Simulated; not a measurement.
# Two runs on PtSe₂

System: PtSe₂ (R-3m, 3 atoms in the cell).
Method of the first run: DFT, PBE, plane waves, PAW, no spin polarisation.

The structure was built on a prototype by a generator. The geometry comes from this level: r2scan-rvv10. Text and figures count atoms from 1; the logs count them from 0 in places.

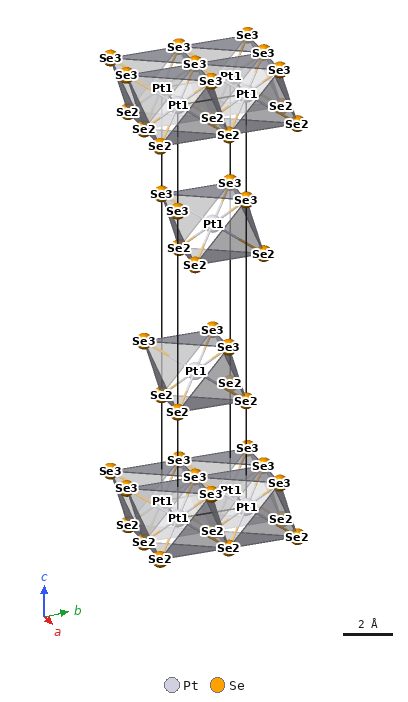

Figure 1. The structure as given in the input (polyhedral view of the cell 3 times as large as that of the calculation, set on its symmetry axes, seen slightly off an axis; polyhedra are completed across the faces of the cell; atoms are numbered from 1 in the order of the input).

### The input, the first run
```yaml
crystal:
  lattice:
    - [1.8457016919, 1.0656163686, 5.7607123305]
    - [-1.8457016919, 1.0656163686, 5.7607123305]
    - [0.0, -2.1312327373, 5.7607123305]
  atoms:
    - { symbol: Pt, position: [0.0, 0.0, 0.0] }
    - { symbol: Se, position: [0.2567812153, 0.2567812153, 0.2567812153] }
    - { symbol: Se, position: [0.7432187847, 0.7432187847, 0.7432187847] }
kpoints:
  mp_grid: { grid: [8, 8, 8] }
  band_path:
    path:
      - [0.0, 0.0, 0.0]
      - [0.5, 0.5, 0.5]
      - [0.8105216082, 0.1894783918, 0.5]
      - [0.5, -0.1894783918, 0.1894783918]
      - [0.5, 0.0, 0.0]
      - [0.3447391959, -0.3447391959, 0.0]
      - [0.6552608041, 0.0, 0.3447391959]
      - [0.5, 0.0, 0.5]
      - [-0.046875, 0.005208, 0.041667]
      - [0.229167, 0.229167, 0.486979]
      - [0.25, 0.25, -0.5]
    npoints: 1
hamiltonian:
  xc: pbe
scf:
  occupations: { method: fixed }
  n_extra_bands: 4
output:
  forces: true
  stress: true
  eigenvalues: true
```

Launched with:
```bash
dft run input.yaml --threads 2 --pin off --max-ram 2764MiB --backend cpu --events-out ev --progress --plain --runs-dir out
```

Hardware: 2 threads of Arm Neoverse V2, 24 GiB of memory available, shared host.

### Output, shortened to warnings, some set-up lines, iterations and results (the first run)
```
Basis set: ecut = 420 eV, 1321 PW (Γ), FFT grids on a1−a3, a2−a3, a3, exchange–correlation on 50×50×90 points (8 copies of the dense FFT grid, shifted against one another)
Symmetry: 12 space group operations
k-points: 65 of 512
Initial density: superposition of atomic densities (neutral atoms: chi_scale 0, normalization atom), corrected by the library's trained network
[...]
SCF iter   1: F=—  HF=-23462.313186 eV  |F-HF|=—  |Δ(HF+E_count)|=         —  Δρ=2.88e-3  dr2=4.03e-3  ethr=1.77e-3  ⟨swp⟩=4.0  Hψ=6234  notcnv=0  defer=126
SCF iter   2: F=—  HF=-23462.314283 eV  |F-HF|=—  |Δ(HF+E_count)|=   1.10e-3  Δρ=1.27e-3  dr2=1.26e-3  ethr=8.07e-6  ⟨swp⟩=2.0  Hψ=3238  notcnv=0  defer=130
SCF iter   3: F=—  HF=-23462.314391 eV  |F-HF|=—  |Δ(HF+E_count)|=   1.08e-4  Δρ=7.05e-4  dr2=4.11e-4  ethr=2.52e-6  ⟨swp⟩=2.0  Hψ=2090  notcnv=0  defer=130
SCF iter   4: F=—  HF=-23462.314477 eV  |F-HF|=—  |Δ(HF+E_count)|=   8.58e-5  Δρ=1.50e-4  dr2=1.84e-5  ethr=8.23e-7  ⟨swp⟩=2.0  Hψ=2729  notcnv=0  defer=130
SCF iter   5: F=—  HF=-23462.314494 eV  |F-HF|=—  |Δ(HF+E_count)|=   1.72e-5  Δρ=4.36e-5  dr2=2.85e-6  ethr=3.67e-8  ⟨swp⟩=2.0  Hψ=3244  notcnv=0  defer=8
SCF iter   6: F=—  HF=-23462.314498 eV  |F-HF|=—  |Δ(HF+E_count)|=   3.29e-6  Δρ=2.01e-5  dr2=3.49e-7  ethr=5.71e-9  ⟨swp⟩=2.0  Hψ=3250  notcnv=0  defer=42
SCF iter   7: F=-23462.314498 eV  HF=-23462.314498 eV  |F-HF|=1.42e-7  |Δ(HF+E_count)|=   6.22e-7  Δρ=7.53e-6  dr2=4.86e-8  ethr=2.00e-10  ⟨swp⟩=7.3  Hψ=8564  notcnv=0
SCF 1 converged in 7 iterations: F = -23462.314498 eV  dr2 = 4.86e-8
NSCF: frozen V_eff on 11 k-points
SCF converged after 7 iterations
Free energy (F): -23462.314498 eV
Harris-Foulkes:  -23462.314498 eV  (|F-HF|=1.42e-7)
Internal energy: -23462.314498 eV  (E = F + TS)
E sigma→0 (E₀):  -23462.314498 eV
Fermi energy:    10.952335 eV
--- Per-component energies (eV) ---
  E_band       = -1048.880417
  E_kinetic    = 874.567349
  E_local      = -7746.948358  (includes V_loc(G=0)·N_el)
  E_nonlocal   = -990.907555
  E_hartree    = 3583.453182
  E_xc         = -470.459276
  E_vxc        = -499.563248  (∫ρ·V_xc dr)
  E_paw        = -13277.686970  (= ΣΔE_a)
  E_vpaw       = 147.065871  (= ΣTr[D̂ρ^β])
  E_aug_tail   = -0.000966  (compensation charges beyond the density's cutoff)
  E_ewald      = -5434.331905
  E_smearing   = -0.000000  (= −TS)
  E_closure    = -0.000000  (closes the sum)
  Σ components = -23462.314498   (vs F -23462.314498, Δ=0.00e0)
--- Forces (eV/Å), atoms counted from 1 ---
  atom   1  Pt     0.00000000     0.00000000     0.00000000
  atom   2  Se     0.00000000     0.00000000    -0.13572796
  atom   3  Se     0.00000000    -0.00000000     0.13572796
  max |Σ_I F_I| component: 2.78e-17 eV/Å
--- Stress (GPa, compression-positive) ---
        4.120271       0.000000       0.000000
        0.000000       4.120271       0.000000
        0.000000       0.000000       2.642088
  P = ⅓ Tr σ = 3.6275 GPa (36.275 kbar)
```

The second run used a changed input.

### The two runs side by side

```csv
quantity,the first run,the second run
outcome,converged,converged
free energy per atom (eV),−7820.7715,−7831.4665
gap on the mesh (eV),0.39,0.52
pressure (GPa),3.63,1.23
largest force (eV/Å),0.136,0.026
SCF iterations,7,7
irreducible k-points,65,65
plane waves at Γ,1321,1743
wall time (shared host),3.6 s,9.2 s
```

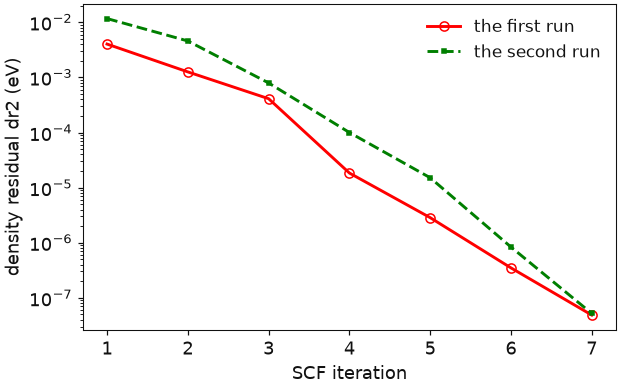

Figure 2. Convergence of the two runs: density residual dr2 against the SCF iteration. The first run takes 7 iterations in all, and the second run takes 7.

Which change of the input explains these differences?

The change (lines with − go, lines with + come):
```diff
-  xc: pbe
+  xc: r2scan
```

The total energies belong to different methods, so their difference says nothing on which is more stable or more accurate. The gap on the mesh goes from 0.39 to 0.52 eV. The pressure goes from 3.63 to 1.23 GPa. The largest force goes from 0.136 to 0.026 eV/Å. The functional changes from PBE to r2SCAN. The number of SCF iterations is the same. The default cutoff goes from 420 to 500 eV with the change. The plane waves at Γ go from 1321 to 1743. On the same kind of shared host the second run took about 2.6 times as long.

### Output, shortened to warnings, some set-up lines, iterations and results (the second run)
```
Basis set: ecut = 500 eV, 1743 PW (Γ), FFT grids on a1−a3, a2−a3, a3, exchange–correlation on 108×108×180 points (64 copies of the dense FFT grid, shifted against one another)
Symmetry: 12 space group operations
k-points: 65 of 512
Initial density: superposition of atomic densities (neutral atoms: chi_scale 0, normalization atom), corrected by the library's trained network
[...]
SCF iter   1: F=—  HF=-23494.363059 eV  |F-HF|=—  |Δ(HF+E_count)|=         —  Δρ=6.15e-3  dr2=1.17e-2  dr2_τ=6.08e-2  ethr=1.77e-3  ⟨swp⟩=4.1  Hψ=6260  notcnv=0  defer=127
SCF iter   2: F=—  HF=-23494.398265 eV  |F-HF|=—  |Δ(HF+E_count)|=   3.52e-2  Δρ=3.95e-3  dr2=4.59e-3  dr2_τ=4.37e-4  ethr=2.35e-5  ⟨swp⟩=2.2  Hψ=4029  notcnv=0  defer=130
SCF iter   3: F=—  HF=-23494.399321 eV  |F-HF|=—  |Δ(HF+E_count)|=   1.06e-3  Δρ=1.23e-3  dr2=7.94e-4  dr2_τ=1.12e-4  ethr=9.19e-6  ⟨swp⟩=2.0  Hψ=2214  notcnv=0  defer=130
SCF iter   4: F=—  HF=-23494.399466 eV  |F-HF|=—  |Δ(HF+E_count)|=   1.45e-4  Δρ=3.23e-4  dr2=1.00e-4  dr2_τ=1.65e-5  ethr=1.59e-6  ⟨swp⟩=2.0  Hψ=2716  notcnv=0  defer=130
SCF iter   5: F=—  HF=-23494.399468 eV  |F-HF|=—  |Δ(HF+E_count)|=   1.54e-6  Δρ=1.82e-4  dr2=1.51e-5  dr2_τ=1.10e-6  ethr=2.00e-7  ⟨swp⟩=2.0  Hψ=3250  notcnv=0  defer=70
SCF iter   6: F=—  HF=-23494.399473 eV  |F-HF|=—  |Δ(HF+E_count)|=   5.61e-6  Δρ=3.12e-5  dr2=8.35e-7  dr2_τ=4.67e-8  ethr=3.02e-8  ⟨swp⟩=3.0  Hψ=3255  notcnv=0
SCF iter   7: F=-23494.399474 eV  HF=-23494.399474 eV  |F-HF|=1.39e-8  |Δ(HF+E_count)|=   4.92e-7  Δρ=7.33e-6  dr2=5.20e-8  dr2_τ=1.75e-9  ethr=2.00e-10  ⟨swp⟩=5.1  Hψ=9305  …
SCF 1 converged in 7 iterations: F = -23494.399474 eV  dr2 = 5.20e-8
NSCF: frozen V_eff on 11 k-points
SCF converged after 7 iterations
Free energy (F): -23494.399474 eV
Harris-Foulkes:  -23494.399474 eV  (|F-HF|=1.39e-8)
Internal energy: -23494.399474 eV  (E = F + TS)
E sigma→0 (E₀):  -23494.399474 eV
Fermi energy:    10.673737 eV
--- Per-component energies (eV) ---
  E_band       = -1097.150608
  E_kinetic    = 874.255548
  E_local      = -7749.756262  (includes V_loc(G=0)·N_el)
  E_nonlocal   = -988.110436
  E_hartree    = 3584.939402
  E_xc         = -446.697745
  E_vxc        = -549.307249  (∫ρ·V_xc dr)
  E_paw        = -13330.936770  (= ΣΔE_a)
  E_vpaw       = 113.791813  (= ΣTr[D̂ρ^β])
  E_aug_tail   = -0.000271  (compensation charges beyond the density's cutoff)
  E_vtau       = 32.103950  (kinetic-family band-sum trace: ∫τ·v_τ [+ j·A + Jᵃ·Aᵃ] dr)
  E_ewald      = -5434.331905
  E_core_change = -3.761035  (= ΣΔE_core)
  E_smearing   = -0.000000  (= −TS)
  E_closure    = -0.000000  (closes the sum)
  Σ components = -23494.399474   (vs F -23494.399474, Δ=0.00e0)
--- Forces (eV/Å), atoms counted from 1 ---
  atom   1  Pt     0.00000000    -0.00000000     0.00000000
  atom   2  Se     0.00000000    -0.00000000     0.02630157
  atom   3  Se     0.00000000     0.00000000    -0.02630157
  max |Σ_I F_I| component: 3.47e-18 eV/Å
--- Stress (GPa, compression-positive) ---
        1.260164       0.000000       0.000000
        0.000000       1.260164       0.000000
        0.000000       0.000000       1.169653
  P = ⅓ Tr σ = 1.2300 GPa (12.300 kbar)
```

For both runs: Spin–orbit coupling is left out, which matters for Pt.
